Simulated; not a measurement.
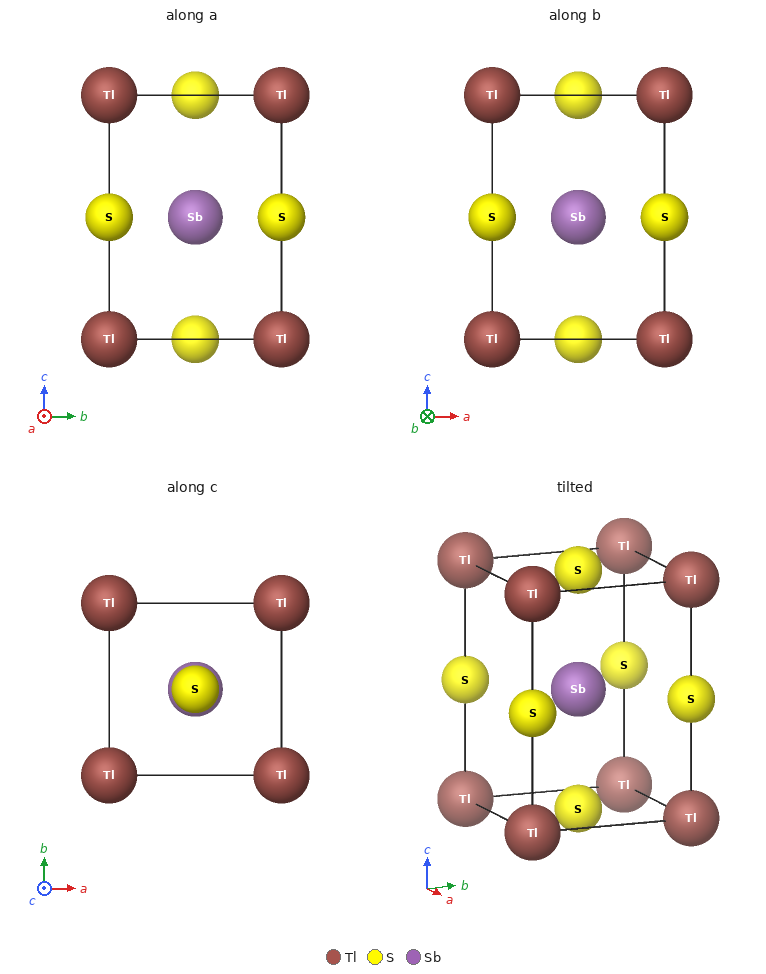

Structure drawing (spheres-only), viewed along the a axis, along the b axis, along the c axis and slightly off an axis. The frame is the conventional unit cell; atoms at its boundary are shown with their periodic copies.

Lattice parameters: a = 4.0883 Å, b = 4.0883 Å, c = 5.7916 Å, α = 90.000°, β = 90.000°, γ = 90.000°.

> Express the structure as a CIF in P1 with every atom of the cell.

```cif
data_structure
_symmetry_space_group_name_H-M 'P 1'
_symmetry_Int_Tables_number 1
_cell_length_a 4.0883
_cell_length_b 4.0883
_cell_length_c 5.7916
_cell_angle_alpha 90.000
_cell_angle_beta 90.000
_cell_angle_gamma 90.000
_cell_volume 96.80
loop_
_atom_site_label
_atom_site_type_symbol
_atom_site_fract_x
_atom_site_fract_y
_atom_site_fract_z
_atom_site_occupancy
Tl1 Tl 0.0000 0.0000 0.0000 1
S1 S 0.0000 0.0000 0.5000 1
Sb1 Sb 0.5000 0.5000 0.5000 1
S2 S 0.5000 0.5000 0.0000 1
```

Origin of the cell: a structure type filled with these elements by a generator (whether the compound takes this form wasn't checked). Earlier steps of the study may have refined or changed the cell and positions. An electronic-structure calculation with the program was run on it.

Run time: the PBE band structure behind this (4 atoms in its input) took 4.1 s of wall time on 2 threads (processor not recorded). Launch command: `dft run input.yaml --threads 2 --pin off --max-ram 2211MiB --backend cpu --events-out ev --progress --plain --runs-dir out`. The program was a development build.
